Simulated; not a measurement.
# ZnO: geometry relaxation (part 2 of 3)

ZnO (16 atoms in the cell); DFT PBE, scalar-relativistic, plane waves, PAW, no spin polarisation; cutoff 420 eV, 1×1×8 k-mesh, Gaussian smearing of 0.05 eV. It belongs to a series of runs on one base structure; here: (4,0) tube.

Geometry of the input (Å; fractional positions):
```
12.7000  0.0000  0.0000
0.0000  13.0000  0.0000
0.0000  0.0000  5.6765
Zn 0.6643  0.5000  0.6667
Zn 0.5000  0.6605  0.6667
Zn 0.6162  0.6135  0.1667
Zn 0.3357  0.5000  0.6667
Zn 0.3838  0.6135  0.1667
Zn 0.5000  0.3395  0.6667
Zn 0.3838  0.3865  0.1667
Zn 0.6162  0.3865  0.1667
O  0.6162  0.6135  0.8333
O  0.6643  0.5000  0.3333
O  0.3838  0.6135  0.8333
O  0.5000  0.6605  0.3333
O  0.3838  0.3865  0.8333
O  0.3357  0.5000  0.3333
O  0.6162  0.3865  0.8333
O  0.5000  0.3395  0.3333
```

### Log, continued
```
SCF iter   1: F=—  HF=-31089.328791 eV  |F-HF|=—  |Δ(HF+E_count)|=         —  Δρ=1.03e-4  dr2=1.41e-5  ethr=7.40e-7  ⟨swp⟩=3.8  Hψ=3344  notcnv=0
preconditioner: auto → Resta (q_TF=auto, 2.005 Å⁻¹)  ε∞=2.9  [insulator: Δε(μ)=1.785 eV  Ē_g=10.658 eV  σ=0.050 eV  W_gap=1.00  n_scr=126 (ndim 8)  ℏωp=14.7 eV  f_vac=0.719  D(μ)=0.00/eV (n_scr^D=0)  ε∞_Penn≈2.9  vacuum switching on, ρ_ref=8.2e-3 e/Å³]
SCF iter   2: F=—  HF=-31089.329393 eV  |F-HF|=—  |Δ(HF+E_count)|=   6.01e-4  Δρ=6.18e-5  dr2=1.16e-5  ethr=9.78e-9  ⟨swp⟩=2.0  Hψ=800  notcnv=0
SCF iter   3: F=—  HF=-31089.329315 eV  |F-HF|=—  |Δ(HF+E_count)|=   7.78e-5  Δρ=2.44e-5  dr2=1.25e-6  ethr=8.05e-9  ⟨swp⟩=2.0  Hψ=758  notcnv=0
SCF iter   4: F=—  HF=-31089.329316 eV  |F-HF|=—  |Δ(HF+E_count)|=   9.81e-7  Δρ=1.93e-6  dr2=1.01e-8  ethr=8.65e-10  ⟨swp⟩=2.0  Hψ=800  notcnv=0
SCF iter   5: F=—  HF=-31089.329316 eV  |F-HF|=—  |Δ(HF+E_count)|=   1.54e-8  Δρ=9.30e-7  dr2=4.55e-9  ethr=7.04e-12  ⟨swp⟩=2.0  Hψ=800  notcnv=0
SCF iter   6: F=—  HF=-31089.329316 eV  |F-HF|=—  |Δ(HF+E_count)|=   2.88e-9  Δρ=7.89e-7  dr2=4.66e-9  ethr=3.16e-12  ⟨swp⟩=2.0  Hψ=800  notcnv=0
SCF iter   7: F=—  HF=-31089.329316 eV  |F-HF|=—  |Δ(HF+E_count)|=  5.75e-10  Δρ=2.75e-7  dr2=4.19e-10  ethr=3.16e-12  ⟨swp⟩=2.0  Hψ=526  notcnv=0
SCF iter   8: F=-31089.329316 eV  HF=-31089.329316 eV  |F-HF|=3.64e-11  |Δ(HF+E_count)|=  5.46e-11  Δρ=6.38e-8  dr2=2.08e-11  ethr=1.00e-12  ⟨swp⟩=7.6  Hψ=2900  notcnv=0
SCF 6 converged in 8 iterations: F = -31089.329316 eV  dr2 = 2.08e-11
relax step   6: F+E_penalty+E_count = -31089.32931593 eV  Δ(F+E_penalty+E_count) = +1.666e-2 eV  max|allowed force component| = 1.979e-3 eV/Å  Δτ_max = 0.0000 Å  P = -0.015 GPa  Ω = 913.154 Å³  fix = [a, b, alpha, beta, gamma]  reactions: a +0.002, b +0.003 GPa  stress off target by 4.96e-2 GPa on what of the cell is left free  SCF on the basis re-selected at this cell (its energy is not comparable with the rows above)  (8 SCF iters)
basis re-selected at this cell: Δ(F+E_penalty+E_count) = +1.666e-2 eV, ΔP = -0.022 GPa vs the last step (what re-selecting the basis moved, of the pressure what is left beyond the Pulay correction that the steps carried, after the strain that the cell walked since its last selection, with what the two solves' SCF thresholds leave and, on support functions, any second-order correction that the steps lacked; it is no measure of the basis error at this ecutwfc). This SCF's stress stands 4.96e-2 GPa from its target on what of the cell is left free (relax.cell.stress_tol is 3.00e-2 GPa) and its largest allowed force component is 1.98e-3 eV/Å (relax.f_tol is 2.00e-2 eV/Å): not within both, so this SCF does not close the relaxation
Crystal: 16 atoms, lattice volume = 912.237 Å³
Basis set: ecut = 420 eV, 17863 PW (Γ), exchange–correlation on 180×180×80 points (8 copies of the dense FFT grid, shifted against one another)
iter 1 solved again at ethr=8.30e-8 eV; its pass at ethr=3.10e-3 eV (dr2=1.20e-4 eV) is discarded
SCF iter   1: F=—  HF=-31089.329803 eV  |F-HF|=—  |Δ(HF+E_count)|=         —  Δρ=1.21e-4  dr2=1.31e-4  ethr=8.30e-8  ⟨swp⟩=2.2  Hψ=1675  notcnv=0
preconditioner: auto → Resta (q_TF=auto, 2.006 Å⁻¹)  ε∞=2.9  [insulator: Δε(μ)=1.784 eV  Ē_g=10.660 eV  σ=0.050 eV  W_gap=1.00  n_scr=126 (ndim 8)  ℏωp=14.8 eV  f_vac=0.719  D(μ)=0.00/eV (n_scr^D=0)  ε∞_Penn≈2.9  vacuum switching on, ρ_ref=8.2e-3 e/Å³]
SCF iter   2: F=—  HF=-31089.329773 eV  |F-HF|=—  |Δ(HF+E_count)|=   3.04e-5  Δρ=6.40e-5  dr2=2.10e-5  ethr=8.30e-8  ⟨swp⟩=2.4  Hψ=698  notcnv=0
SCF iter   3: F=—  HF=-31089.330353 eV  |F-HF|=—  |Δ(HF+E_count)|=   5.80e-4  Δρ=3.18e-5  dr2=8.93e-6  ethr=1.46e-8  ⟨swp⟩=2.0  Hψ=800  notcnv=0
SCF iter   4: F=—  HF=-31089.330265 eV  |F-HF|=—  |Δ(HF+E_count)|=   8.77e-5  Δρ=7.94e-6  dr2=4.88e-7  ethr=6.20e-9  ⟨swp⟩=2.0  Hψ=775  notcnv=0
SCF iter   5: F=—  HF=-31089.330265 eV  |F-HF|=—  |Δ(HF+E_count)|=   2.45e-8  Δρ=3.70e-6  dr2=6.44e-8  ethr=3.39e-10  ⟨swp⟩=2.0  Hψ=760  notcnv=0
SCF iter   6: F=—  HF=-31089.330265 eV  |F-HF|=—  |Δ(HF+E_count)|=   2.65e-8  Δρ=1.19e-6  dr2=6.72e-9  ethr=4.47e-11  ⟨swp⟩=2.0  Hψ=760  notcnv=0
SCF iter   7: F=-31089.330265 eV  HF=-31089.330265 eV  |F-HF|=2.44e-10  |Δ(HF+E_count)|=   4.05e-9  Δρ=3.13e-7  dr2=7.80e-10  ethr=4.27e-12  ⟨swp⟩=9.6  Hψ=2861  notcnv=0
SCF 7 converged in 7 iterations: F = -31089.330265 eV  dr2 = 7.80e-10
relax step   7: F+E_penalty+E_count = -31089.33026515 eV  Δ(F+E_penalty+E_count) = -9.492e-4 eV  max|allowed force component| = 6.139e-3 eV/Å  Δτ_max = 0.0017 Å  P = -0.002 GPa  Ω = 912.237 Å³  energy of the carried Pulay correction = +7.802e-4 eV  fix = [a, b, alpha, beta, gamma]  reactions: a -0.002, b -0.001 GPa  (7 SCF iters, dr2 threshold 6.15e-9 eV, accepted)
iter 1 solved again at ethr=7.85e-7 eV; its pass at ethr=3.10e-3 eV (dr2=1.13e-3 eV) is discarded
SCF iter   1: F=—  HF=-31089.329089 eV  |F-HF|=—  |Δ(HF+E_count)|=         —  Δρ=5.56e-6  dr2=6.91e-8  ethr=7.85e-7  ⟨swp⟩=3.8  Hψ=3366  notcnv=0
eigensolver tolerance schedule: the retry pair's looser diagonalisation over-reported the residual by 16347.87 of it (diagonalisation noise at an unbounded share of the residual, at the tolerance the schedule requests for it); recorded, not acted on — ethr = c·dr2/N_el stays at c = 1.0e-1
preconditioner: auto → Resta (q_TF=auto, 2.006 Å⁻¹)  ε∞=2.9  [insulator: Δε(μ)=1.782 eV  Ē_g=10.660 eV  σ=0.050 eV  W_gap=1.00  n_scr=126 (ndim 8)  ℏωp=14.8 eV  f_vac=0.719  D(μ)=0.00/eV (n_scr^D=0)  ε∞_Penn≈2.9  vacuum switching on, ρ_ref=8.2e-3 e/Å³]
SCF iter   2: F=—  HF=-31089.329585 eV  |F-HF|=—  |Δ(HF+E_count)|=   4.96e-4  Δρ=3.15e-6  dr2=4.36e-8  ethr=4.80e-11  ⟨swp⟩=3.6  Hψ=1166  notcnv=0
SCF iter   3: F=—  HF=-31089.329585 eV  |F-HF|=—  |Δ(HF+E_count)|=   2.81e-9  Δρ=1.85e-6  dr2=7.58e-9  ethr=3.03e-11  ⟨swp⟩=2.0  Hψ=557  notcnv=0
SCF iter   4: F=—  HF=-31089.329585 eV  |F-HF|=—  |Δ(HF+E_count)|=   9.08e-9  Δρ=6.60e-7  dr2=3.21e-9  ethr=5.27e-12  ⟨swp⟩=2.4  Hψ=795  notcnv=0
SCF iter   5: F=—  HF=-31089.329585 eV  |F-HF|=—  |Δ(HF+E_count)|=  2.04e-10  Δρ=3.24e-7  dr2=8.08e-10  ethr=2.23e-12  ⟨swp⟩=2.0  Hψ=800  notcnv=0
SCF iter   6: F=-31089.329585 eV  HF=-31089.329585 eV  |F-HF|=3.64e-12  |Δ(HF+E_count)|=  1.38e-10  Δρ=7.48e-8  dr2=2.50e-11  ethr=1.00e-12  ⟨swp⟩=8.6  Hψ=2716  notcnv=0
SCF 8 converged in 6 iterations: F = -31089.329585 eV  dr2 = 2.50e-11
  greatest PAW one-centre occupation: 0.988 electrons in one spin orbital (limit 2), on the Zn atom at site 1 (counted from 0), in its partial waves of l = 2
relax step   8: F+E_penalty+E_count = -31089.32958500 eV  Δ(F+E_penalty+E_count) = +6.801e-4 eV  max|allowed force component| = 6.109e-3 eV/Å  Δτ_max = 0.0000 Å  P = -0.003 GPa  Ω = 912.237 Å³  fix = [a, b, alpha, beta, gamma]  reactions: a -0.002, b -0.001 GPa  stress off target by 5.02e-3 GPa on what of the cell is left free  SCF on the basis re-selected at this cell (its energy is not comparable with the rows above)  (6 SCF iters)
```

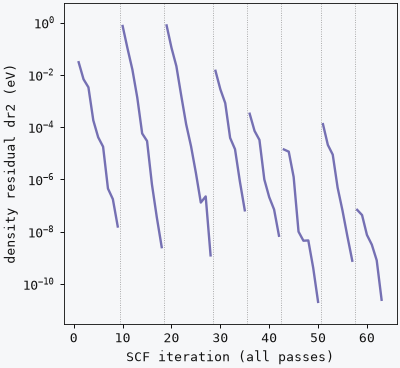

Convergence of the self-consistent field: density residual dr2 against the SCF iteration. The dotted lines part the SCF passes of the relaxation: geometry steps, rejected trials and re-solves on a re-selected basis. The 8 passes take 6 to 10 iterations each, 63 in all.

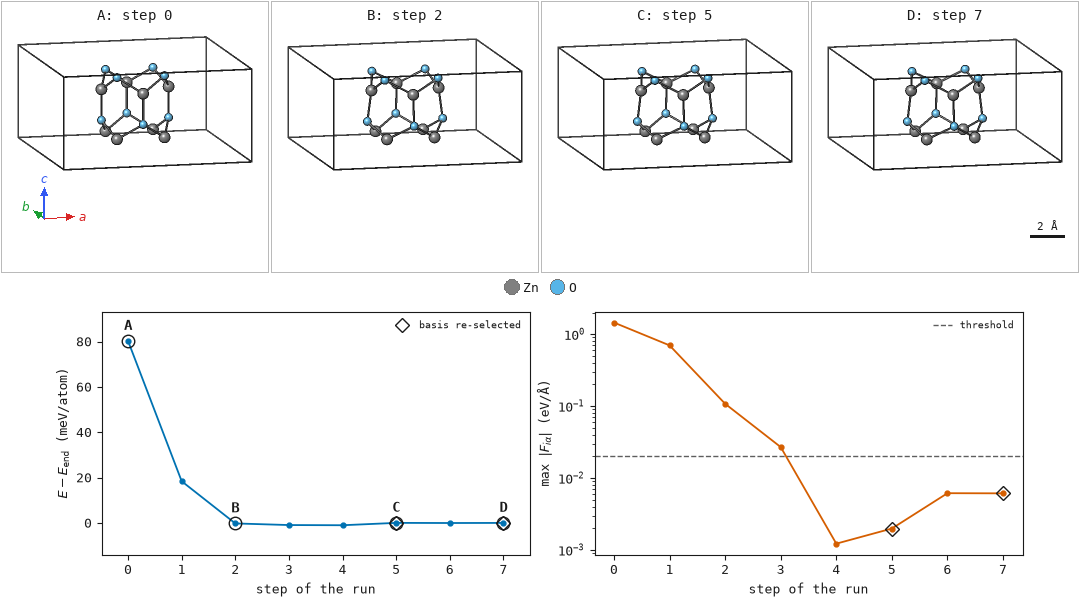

Frames of the relaxation (ball-and-stick view of the cell of the calculation, with the vacuum cut short, seen slightly off an axis) above the curves, on which the letters mark them (the first geometry is step 0 here and step 1 in the log).

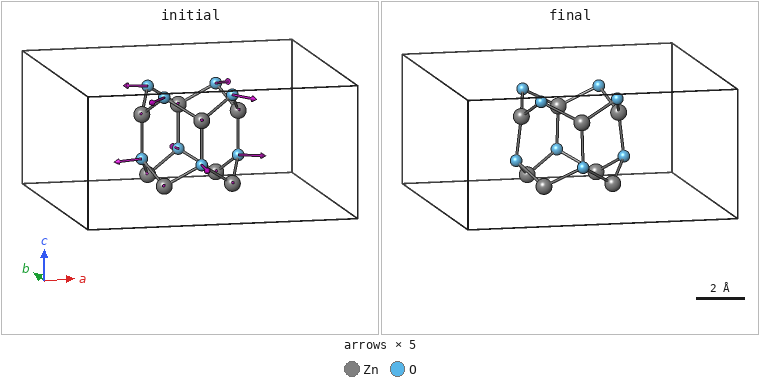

Before (left) and after (right) the relaxation, at one scale (ball-and-stick view of the cell of the calculation, with the vacuum cut short, seen slightly off an axis). The pink arrows give the displacements (without the part carried along by the change of the cell), magnified 5 times. After 5 geometry steps the energy has fallen by 80.3 meV per atom. The largest force component goes from 1.5 to 0.0061 eV/Å. 1 further SCF at an unchanged geometry re-selected the plane-wave basis for the new cell. The largest moves relative to the cell, 0.25 Å, are those of 8 atoms (O9, O10, O11, O12 and others). By element the largest moves are O 0.25 Å, Zn 0.03 Å. Along the periodic axis the drawn cell goes c 5.677 → 5.525 Å (−2.7 %). Among the contacts that change: Zn1–O15 1.856 → 1.926 Å. Among the angles that change: O10–Zn8–O16 105.3° → 117.9°, Zn1–O10–Zn3 120.6° → 113.7°, Zn3–O10–Zn8 105.3° → 101.3°. The energy change given includes the shifts at the re-selections in mid-walk, which come without any move. A last SCF at the same geometry on a re-selected plane-wave basis shifts the energy by +0.0 meV per atom. (Atoms are counted from 1 in the order of the input.)

```
basis re-selected at this cell: Δ(F+E_penalty+E_count) = +6.801e-4 eV, ΔP = -0.001 GPa vs the last step (what re-selecting the basis moved, of the pressure what is left beyond the Pulay correction that the steps carried, after the strain that the cell walked since its last selection, with what the two solves' SCF thresholds leave and, on support functions, any second-order correction that the steps lacked; it is no measure of the basis error at this ecutwfc). This SCF's stress stands 5.02e-3 GPa from its target on what of the cell is left free (relax.cell.stress_tol is 3.00e-2 GPa) and its largest allowed force component is 6.11e-3 eV/Å (relax.f_tol is 2.00e-2 eV/Å): within both
WARN: The output density's exchange-correlation potential varies sharply where the density is thin. Do not read a vacuum level from v_tot or v_xc, or from such a field of the output density. On a cell that repeats whose density bears no net charge and no dipole along the vacuum's axis use v_es (v_loc + v_h of the components); under efield.dipole_correction with no amplitude use v_es + v_field, which holds any external_charges[].barrier, or the levels of the report's work_function block, which leave it out; under a non-zero efield.amplitude the vacuum is tilted and has no level; on a cell that repeats and bears such a dipole with no correction it is tilted too, and efield.dipole_correction with no amplitude gives each side of its ramp a level where efield: is served; in a cell that repeats whose density bears a net charge (total_charge, or a fill off its count) it is curved and has none; of a slab under crystal.periodic whose density bears no net charge use v_es, which has a level on each side, short of where the two are joined; of another it falls or rises all the way out and has none; of a slab beside external_charges read slab_vacuum_level instead, which it has where they leave it neutral. The grid or the basis barely resolves most such structure, and the values can differ between equally converged runs; as a rule a tighter scf.convergence.dr2_threshold does not remove it. Where the density itself ripples (under the LDA too) a higher basis.ecutwfc lessens it. The files hold the spikes' plane waves up to the density's cutoff. Files: v_tot_of_output_density and the like, and their columns of v_z.tsv (output.write_potential); v_xc_of_output_density and the like, and their columns of v_comp_z.tsv (output.write_potential_components). Measured: with its Gaussian average of σ = 0.25 Å subtracted twice, the exchange-correlation potential is over 0.1 eV at 1619 of the grid points where the equally averaged density (valence and model cores) is under 1e-3 e/Å³, and 1.84 eV at the most among them, at an averaged density of 1.6e-5 e/Å³. The input density's (outcome.potential() and, of a run that writes arrays, v_tot and v_xc) is over 0.1 eV, so measured, at 1613 points of its own thin density, 1.83 eV at the most. See output.write_potential in the manual, Limitations
SCF converged after 6 iterations
Free energy (F): -31089.329585 eV
Harris-Foulkes:  -31089.329585 eV  (|F-HF|=3.64e-12)
Internal energy: -31089.329585 eV  (E = F + TS)
E sigma→0 (E₀):  -31089.329585 eV
Fermi energy:    -2.208411 eV
--- Per-component energies (eV) ---
  E_band       = -1214.915302
  E_kinetic    = 2431.463678
  E_local      = -63549.325840  (includes V_loc(G=0)·N_el)
  E_nonlocal   = 5325.673987
  E_hartree    = 29610.161171
  E_xc         = -1674.890203
  E_vxc        = -1151.606326  (∫ρ·V_xc dr)
  E_paw        = -15905.978474  (= ΣΔE_a)
  E_vpaw       = -3491.459354  (= ΣTr[D̂ρ^β])
  E_aug_tail   = 0.016511  (compensation charges beyond the density's cutoff)
  E_ewald      = 12673.549587
  E_smearing   = -0.000000  (= −TS)
  E_closure    = 0.000000  (closes the sum)
  Σ components = -31089.329585   (vs F -31089.329585, Δ=0.00e0)
--- Forces (eV/Å), atoms counted from 1 ---
  atom   1  Zn    -0.00026884     0.00000000     0.00610840
  atom   2  Zn    -0.00000000    -0.00022419     0.00610076
  atom   3  Zn    -0.00021401    -0.00016994     0.00608207
  atom   4  Zn     0.00026884     0.00000000     0.00610840
  atom   5  Zn     0.00021401    -0.00016994     0.00608207
  atom   6  Zn    -0.00000000     0.00022419     0.00610076
  atom   7  Zn     0.00021401     0.00016994     0.00608207
  atom   8  Zn    -0.00021401     0.00016994     0.00608207
  atom   9  O     -0.00069756    -0.00067080    -0.00610982
  atom  10  O     -0.00094972    -0.00000000    -0.00607663
  atom  11  O      0.00069756    -0.00067080    -0.00610982
  atom  12  O      0.00000000    -0.00101609    -0.00608020
  atom  13  O      0.00069756     0.00067080    -0.00610982
  atom  14  O      0.00094972    -0.00000000    -0.00607663
  atom  15  O     -0.00069756     0.00067080    -0.00610982
  atom  16  O      0.00000000     0.00101609    -0.00608020
  max |Σ_I F_I| component: 6.34e-6 eV/Å
--- Stress (GPa, compression-positive) ---
       -0.001875       0.000000       0.000000
        0.000000      -0.001089      -0.000000
        0.000000      -0.000000      -0.005018
  P = ⅓ Tr σ = -0.0027 GPa (-0.027 kbar)
--- Band table (eV; the first three rows and the last of 5) ---
  k-point 0: bands = ["-20.3793", "-20.1722", "-20.1722", "-19.8718", "-19.8709", "-19.8709", "-19.8174", "-19.8174", "-9.0381", "-8.9294", "-8.9294", "-8.8957", "-8.8520", "-8.8520", "-8.8168", "-8.8168", "-8.7751", "-8.7751", "-8.7480", "-8.5264", "-8.5263", "-8.4723", "-8.3245", "-8.3245", "-8.2326", "-8.1373", "-8.1373", "-8.0933", "-8.0933", "-8.0498", "-8.0498", "-7.9897", "-7.9398", "-7.9398", "-7.9226", "-7.8996", "-7.8996", "-7.8793", "-7.8793", "-7.8457", "-7.8125", "-7.8125", "-7.7932", "-7.7672", "-7.7090", "-7.7090", "-7.3034", "-7.3034", "-7.1106", "-6.6599", "-6.6599", "-6.4208", "-6.1147", "-6.1146", "-5.9705", "-5.9705", "-5.4158", "-5.4156", "-5.2971", "-5.2970", "-5.1782", "-4.3965", "-4.2918", "-4.2917", "-3.7564", "-3.7564", "-3.6260", "-3.6257", "-3.4966", "-3.4965", "-3.2961", "-3.0996", "-1.3173", "0.2786", "0.2836", "1.3917", "1.5114", "1.8064", "2.0092", "2.4828", "2.4946", "2.5020", "2.7313", "3.3102", "3.3520", "3.7051", "3.8739", "4.0457"]
  k-point 1: bands = ["-20.3607", "-20.1587", "-20.1586", "-19.8918", "-19.8702", "-19.8702", "-19.8309", "-19.8309", "-9.0486", "-8.9653", "-8.9653", "-8.8706", "-8.8355", "-8.8355", "-8.8039", "-8.8039", "-8.8035", "-8.8035", "-8.7817", "-8.5239", "-8.5239", "-8.4878", "-8.3408", "-8.3408", "-8.2382", "-8.1450", "-8.1450", "-8.0915", "-8.0915", "-8.0509", "-8.0509", "-8.0400", "-7.9516", "-7.9450", "-7.9449", "-7.9145", "-7.9123", "-7.9123", "-7.8934", "-7.8934", "-7.7985", "-7.7985", "-7.7932", "-7.7683", "-7.6993", "-7.6993", "-7.4193", "-7.4193", "-6.9044", "-6.5659", "-6.5659", "-6.3476", "-6.0944", "-6.0944", "-5.9298", "-5.9297", "-5.4450", "-5.4449", "-5.1246", "-5.1245", "-5.0945", "-4.4365", "-4.3187", "-4.3186", "-3.7791", "-3.7791", "-3.6223", "-3.6220", "-3.5094", "-3.5093", "-3.3644", "-3.2872", "-1.1062", "0.3671", "0.3722", "1.3897", "1.4746", "1.8475", "2.0406", "2.3057", "2.4675", "2.4780", "2.8025", "3.3406", "3.3803", "3.7386", "3.9484", "4.0161"]
```

Run time: the PBE cell relaxation behind this (16 atoms in its input) took 78 s of wall time on 4 threads of Intel Xeon 6975P-C (Granite Rapids), with a peak memory of 1.8 GiB. Command: `dft run input.yaml --threads 4 --pin off --max-ram 9216MiB --backend cpu --events-out ev --progress --plain --runs-dir out`. The host was shared with other jobs. The program was a development build.
